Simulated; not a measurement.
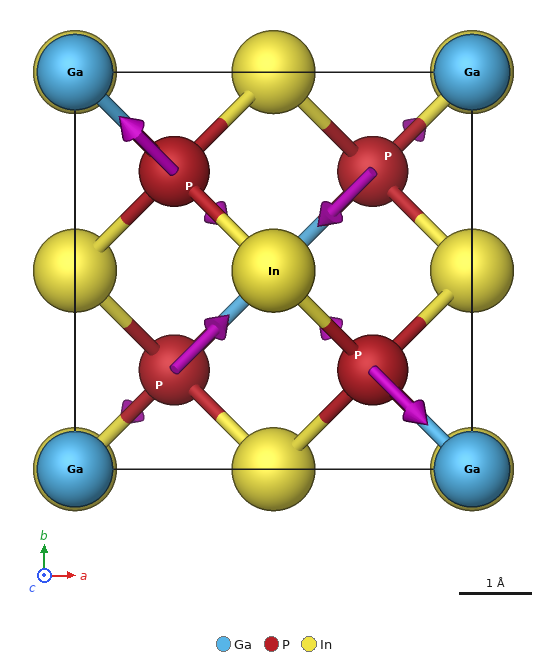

This is a relaxation of solid In₃GaP₄ (a generated structure, set up in I-42m). The starting structure is drawn; purple arrows show the displacements (the part carried along by the change of the cell is left out), 10 times their true length.

Style: ball-and-stick. Shown: the conventional cell (2 times the calculation's cell), along the c axis. Lengths and directions refer to the drawn axes.

The calculation used DFT, PBE, plane waves, PAW.

Input file:
```yaml
crystal:
  lattice:
    - [-2.7756402866, 2.7756402866, 5.5512805733]
    - [2.7756402866, -2.7756402866, 5.5512805733]
    - [2.7756402866, 2.7756402866, -5.5512805733]
  atoms:
    - { symbol: Ga, position: [0.0, 0.0, 0.0] }
    - { symbol: P, position: [0.375, 0.375, 0.5] }
    - { symbol: In, position: [0.75, 0.25, 0.5] }
    - { symbol: P, position: [0.125, 0.625, 0.0] }
    - { symbol: In, position: [0.5, 0.5, 0.0] }
    - { symbol: P, position: [0.875, 0.875, 0.5] }
    - { symbol: In, position: [0.25, 0.75, 0.5] }
    - { symbol: P, position: [0.625, 0.125, 0.0] }
kpoints:
  mp_grid: { grid: [6, 6, 6] }
hamiltonian:
  xc: pbe
scf:
  occupations: { method: fermi_dirac, width: 0.02 }
relax:
  f_tol: 0.005
  cell: {}
```

Command:
```bash
dft run input.yaml --threads 4 --pin off --max-ram 6451MiB --backend cpu --events-out ev --progress --plain --runs-dir out
```

Question: Which element moves most?

Answer: Phosphorus: up to 0.13 Å, against 0.00 Å for gallium.

Question: What happened in the run?

Answer: The energy falls by 1.521 eV per cell of the calculation in 3 accepted moves (4 points after the start). The largest force component goes from 0.99 to 0.00019 eV/Å. The pressure goes from 14.98 to 0.04 GPa. The SCF was repeated once at an unchanged geometry on a basis and grid sized afresh for the cell, which shifted the energy by 10.0 meV per cell of the calculation at most. The largest moves relative to the cell, 0.13 Å, are those of P2, P4, P6 and P8. P4 goes roughly along [2 −2 1]. Ga and In stay in place. Cell: a = b 5.551 → 5.845 Å (+5.3 %), c 11.103 → 11.672 Å (+5.1 %). Volume +16.6 %. Among the contacts that change: In5–P6 2.404 → 2.586 Å, In3–P4 2.404 → 2.568 Å. Bond angles that change, for instance: P2–In5–P6 109.5° → 114.6°, In3–P6–In5 109.5° → 106.5°, Ga1–P6–In3 109.5° → 112.3°. The space group stays I-42m (No. 121).

Time and hardware: the PBE relaxation behind this (8 atoms in its input) took 29 s of wall time on 4 threads of Arm Neoverse V1, with a peak memory of 0.64 GiB. The host was shared, and the program was a development build.
